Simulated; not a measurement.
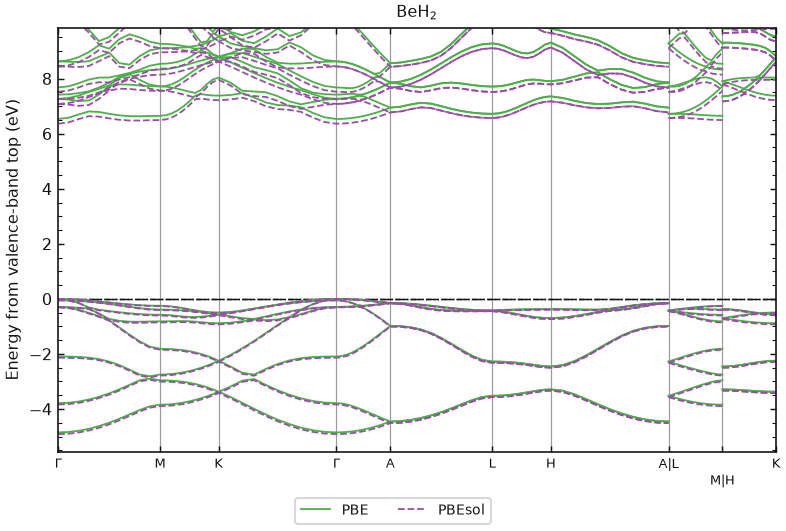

Band structures of BeH2, space group P6_3/mmc, 12 atoms in the cell, by two methods on the same cell. Each is counted from its own valence-band top.

**What changes from one method to the other?**

PBE gives a gap of 6.54 eV along the path and PBEsol gives a gap of 6.36 eV along the path. Over the top 3 filled bands the two differ by 0.02 eV on average.

Settings. PBE: DFT PBE, scalar-relativistic, plane waves, PAW, no spin polarisation, 6×6×4 k mesh, 420 eV cutoff, Gaussian smearing of 0.02 eV. PBEsol: DFT PBEsol, scalar-relativistic, plane waves, PAW, no spin polarisation, 6×6×4 k mesh, 420 eV cutoff, Gaussian smearing of 0.02 eV.

The structure is an invented one, so it need not be a known or stable phase.

Wall times with 12 atoms in the input: PBE single point, 25 s; PBEsol single point, 25 s. They ran on one thread of Arm Neoverse V2. This isn't a like-for-like benchmark. The hosts were shared, and the program was a development build.
